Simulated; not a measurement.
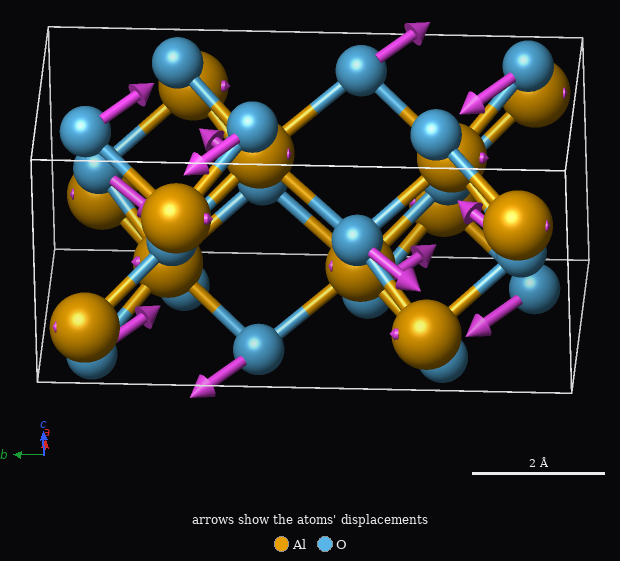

One vibrational mode of crystalline Al2O3 (a generated structure) at the zone centre. Displacements are drawn as pink arrows; their common scale and sign are arbitrary. Style: ball-and-stick. Shown: the conventional cell (2 times the calculation's cell), from a free direction. Lengths and directions refer to the drawn axes.

Computed with an electronic-structure code, DFT PBE, scalar-relativistic, plane waves, PAW. Settings: plane-wave cutoff 420 eV; k-point mesh 6 × 6 × 6; occupations fixed; no spin polarisation.

Frequencies are those without the non-analytic (LO–TO) term.

### Give the symmetry, activity and frequency of this mode.

This is the A_g mode at 717 cm⁻¹, optical level 26 of 27, counted from below, Raman-active by symmetry. Atoms of one kind move against one another, with no net shift of any sublattice; it stretches short Al–O bonds (1.87 Å); the kinetic energy is shared as O 98 %, Al 2 %.

Timing: the PBE phonon run behind this needed 14 min of wall time on 4 threads of Arm Neoverse V2, with a peak memory of 1.6 GiB. The host was shared, so the time is rough. The program was a development build.
